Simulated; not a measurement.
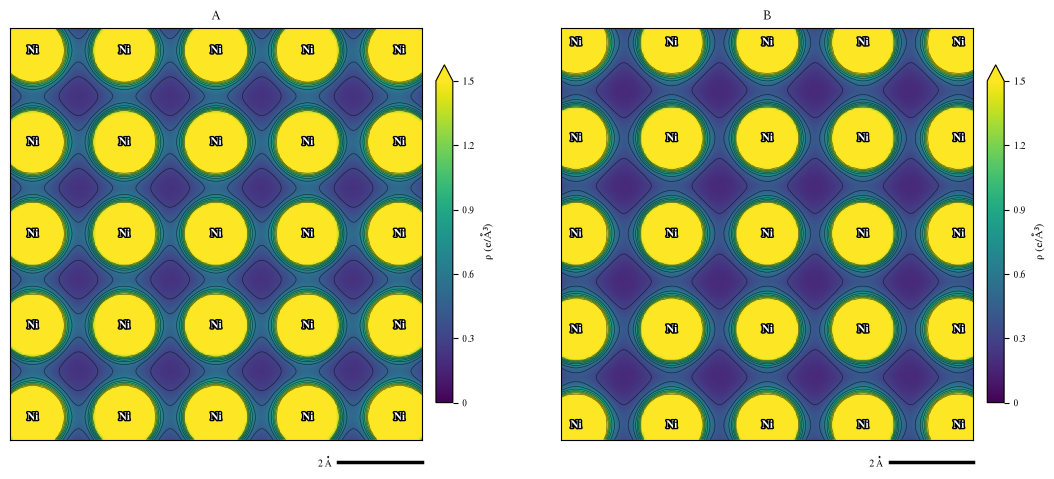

Ni. The valence electron density of two cells that differ in size, on the (100) plane of each (indices in the axes of the calculation cell), at one length scale and on one colour scale: B has 12.0 Å³ an atom and A 10.6.

These are results of DFT, r2SCAN, plane waves (500 eV) with PAW, scalar-relativistic, not measurements.

The density is the valence pseudo-density of a PAW calculation; it isn't the true density close to the nuclei.

The larger cell:

```yaml
crystal:
  lattice:
    - [2.29210, 0.00000, 0.00000]
    - [0.00000, 2.29210, 0.00000]
    - [0.00000, 0.00000, 2.29210]
  atoms:
    - { symbol: Ni, position: [0.00000, 0.00000, 0.00000] }
```

The smaller cell: a = 2.196 Å, b = 2.196 Å, c = 2.196 Å, α = 90.00°, β = 90.00°, γ = 90.00°.

What does the compression do to the bonding and the properties?

From the larger cell to the smaller, the shortest Ni–Ni contact goes from 2.29 to 2.20 Å, and the density at its midpoint from 0.4 to 0.51 e/Å³; the pressure goes from 0.0 to 29 GPa.

Run times: of two timed runs behind this (r2SCAN equation of state), the shorter took 7.3 s of wall time and the longer 8.7 s, on one thread of Intel Xeon Platinum 8259CL (Skylake/Cascade Lake). The hosts were shared, so the times are rough. The program was a development build.
